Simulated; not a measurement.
**Ti: density, localisation and related maps**

Input file:

```
crystal:
  lattice:
    - [2.7138332844, 0.0, 0.0]
    - [0.0, 2.7138332844, 0.0]
    - [0.0, 0.0, 2.7138332844]
  atoms:
    - { symbol: Ti, position: [0.0, 0.0, 0.0], spin: 0.173 }
hamiltonian:
  xc: pbe
  pseudopotentials:
    kind: paw
    paw:
      Ti: "pseudopotentials/Ti.paw"
basis:
  ecutwfc: 420
  fft_grid_basis: typed
kpoints:
  mp_grid: { grid: [13, 13, 13], shift: [0, 0, 0] }
magnetization:
  spin_polarized: true
scf:
  occupations: { method: fermi_dirac, width: 0.05 }
  lower_state_search: "off"
output:
  stress: true
  write_density: true
  write_potential: true
  elf: true
  volumetric_format: npy
```

Launched as:

```sh
dft run input.yaml --threads 2 --pin off --max-ram 6144MiB --backend cpu --events-out ev --progress --plain --runs-dir out
```

Below, planes, directions and counts refer to the conventional cell (a = 2.71 Å, b = 2.71 Å, c = 2.71 Å, α = 90.00°, β = 90.00°, γ = 90.00°).

Space group Pm-3m; set up as Ti, simple cubic; a generated structure, not necessarily the stable one; changed on purpose from its base cell (volume × 1.08); computed pressure about −5 GPa in this cell; spin-polarised.

The calculation used DFT, PBE, plane waves (420 eV) with PAW, scalar-relativistic.

In a PAW calculation such maps are meaningful between the atoms, not at the nuclei.

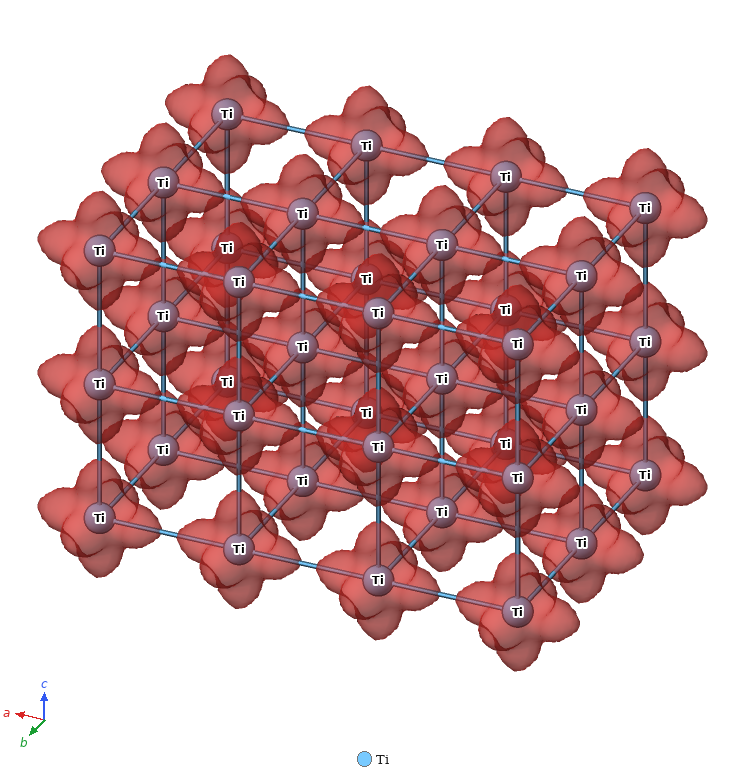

Figure 1. Isosurface of the magnetisation density (up minus down) at +0.04 e/Å³ (red), seen at an oblique angle. Sticks mark near contacts.

Describe the spin distribution.

The largest spin moments sit on Ti: +0.3 μB in one cell of 1 atoms: parallel main moments, as the calculation's own cell holds one site of this kind. The cell of the calculation (1 atoms) carries 0.4 μB of net spin moment.

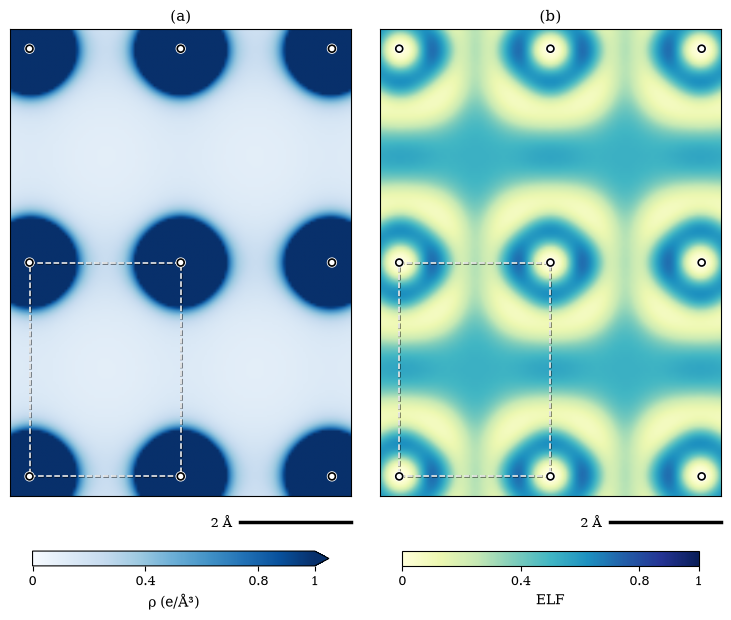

Figure 2. (a) valence pseudo-density; (b) electron localisation function on the (110) plane of the conventional cell. Circles mark the nuclei in the plane (Ti).

Describe what can be read from this map.

Atoms in the plane: Ti.
Ti–Ti (2.71 Å): ρ at the midpoint is about 0.23 e/Å³; the ELF is about 0.30 at the midpoint: no shared electron pair shows on this line.
Between the atoms the lowest density in this plane is 0.1 e/Å³.
The features right at Ti lie inside the PAW spheres, where the map follows smoothed inner orbitals and isn't to be read closely.

Metal or insulator at this level of theory?

It is gapless in this calculation (a metal or semimetal).

A run of the PBE equation of state behind this took 3.6 s of wall time on 2 threads of Arm Neoverse V2, with a peak memory of 0.26 GiB. The host was shared, so the time is rough. The program was a development build.
